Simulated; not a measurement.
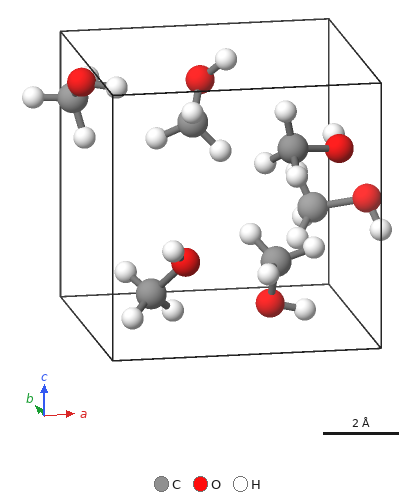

Starting frame of a dynamics run of a periodic cell with 6 CH3OH at 0.794 g/cm³. It starts from the last geometry of an earlier run, with fresh velocities. A ball-and-stick model of the simulation cell, seen slightly off an axis.

These are results of DFT PBE-D3(BJ), scalar-relativistic, plane waves, PAW, not measurements.

The input:
```yaml
accuracy: low
crystal:
  lattice:
    - [7.380323, 0.0, 0.0]
    - [0.0, 7.380323, 0.0]
    - [0.0, 0.0, 7.380323]
  atoms:
    - { symbol: C, position: [0.92405242, 0.93469958, 0.30425847] }
    - { symbol: O, position: [1.11652108, 0.88552083, 0.34142781] }
    - { symbol: H, position: [0.86852352, 0.95631107, 0.43656826] }
    - { symbol: H, position: [1.15843297, 0.83514426, 0.23256127] }
    - { symbol: H, position: [0.91498699, 1.07305553, 0.23692132] }
    - { symbol: H, position: [0.84979363, 0.84551537, 0.21356526] }
    - { symbol: C, position: [0.42340436, 0.66023349, 0.71466248] }
    - { symbol: O, position: [0.4745736, 0.78196506, 0.84324577] }
    - { symbol: H, position: [0.2980854, 0.70959913, 0.64796027] }
    - { symbol: H, position: [0.55825949, 0.71557134, 0.93185506] }
    - { symbol: H, position: [0.52183926, 0.63471518, 0.60846068] }
    - { symbol: H, position: [0.39848618, 0.53740106, 0.78037316] }
    - { symbol: C, position: [0.0098521, 0.8314234, 0.78515563] }
    - { symbol: O, position: [0.00940014, 0.66040581, 0.88473185] }
    - { symbol: H, position: [-0.13009495, 0.87190258, 0.78309264] }
    - { symbol: H, position: [0.13031539, 0.61261665, 0.8704484] }
    - { symbol: H, position: [0.08694647, 0.93386783, 0.83442647] }
    - { symbol: H, position: [0.04704597, 0.79920266, 0.64071986] }
    - { symbol: C, position: [0.69953692, 0.48252004, 0.21935885] }
    - { symbol: O, position: [0.6962761, 0.57899504, 0.03998588] }
    - { symbol: H, position: [0.64396939, 0.34504558, 0.20708506] }
    - { symbol: H, position: [0.82712487, 0.58817756, 0.00756123] }
    - { symbol: H, position: [0.84074492, 0.48454102, 0.26524898] }
    - { symbol: H, position: [0.62233932, 0.57541681, 0.30466772] }
    - { symbol: C, position: [0.2069217, 0.34230631, 0.15491569] }
    - { symbol: O, position: [0.31735605, 0.25127299, 0.29072354] }
    - { symbol: H, position: [0.30122343, 0.4131456, 0.07036491] }
    - { symbol: H, position: [0.25362157, 0.16057918, 0.35640429] }
    - { symbol: H, position: [0.11881393, 0.24864206, 0.089254] }
    - { symbol: H, position: [0.13307014, 0.45193588, 0.21423751] }
    - { symbol: C, position: [0.71932109, 0.26033856, 0.69851422] }
    - { symbol: O, position: [0.90484242, 0.32884147, 0.67301169] }
    - { symbol: H, position: [0.70888655, 0.13090348, 0.62404498] }
    - { symbol: H, position: [0.90929299, 0.45649294, 0.69573647] }
    - { symbol: H, position: [0.68971206, 0.24761052, 0.84204672] }
    - { symbol: H, position: [0.63431523, 0.3563819, 0.62385532] }
basis:
  ecutwfc: 420.0
kpoints:
  mp_grid: { grid: [1, 1, 1] }
hamiltonian:
  xc: pbe
  dispersion: d3bj
scf:
  occupations: { method: fermi_dirac, width: 0.05 }
  lower_state_search: "off"
md:
  timestep: 0.5
  n_steps: 400
  ensemble: nvt_langevin
  temperature: 300.0
  initial_velocities: maxwell_boltzmann
  seed: 216133
  friction: 0.02
```

Launched with:
```bash
dft run input.yaml --threads 1 --pin off --max-ram 3072MiB --backend cpu --events-out ev --progress --plain --runs-dir out
```

Question: What does the trajectory do?

Answer: Over the second half the temperature averages 314 K (spread ±24 K). The potential energy still changes at the end, so equilibrium isn't shown. The potential energy in the second half lies on average 4.6 meV per atom below the first frame. In the second half of the run the atoms are, in the root-mean-square, this far from where they began (common drift taken out): H 0.64 Å, O 0.40 Å, C 0.28 Å. The heavy atoms stay within a fraction of a molecule's size of their starting places; so short a run doesn't tell a liquid from a solid.

Along the run (each row but the first and the last is the mean over the interval that it begins):

```
time (fs)  potential energy (meV/atom)  T (K)
      0.0                          0.0    292
     33.0                         -1.6    273
     66.0                         -3.6    315
     99.0                          0.1    312
    132.0                         -3.9    318
    165.0                         -9.2    313
    198.0                        -12.4    283
```

The paths of the atoms:

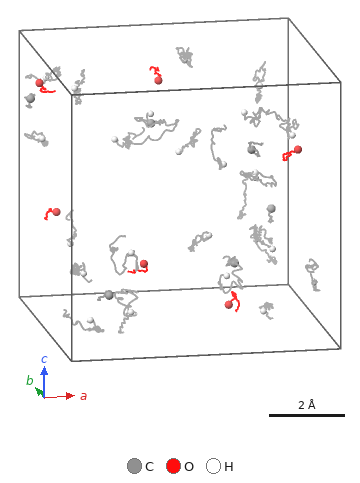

Limits of the set-up: the program's low-accuracy preset was used; the periodic images lie only 7.4 Å apart, so the values are limited by the cell's size.

Timing: a run of the PBE-D3(BJ) dynamics calculation behind this (36 atoms in its input) took 11 min of wall time on one thread of Arm Neoverse V2. The host was shared with other jobs. The program was a development build.
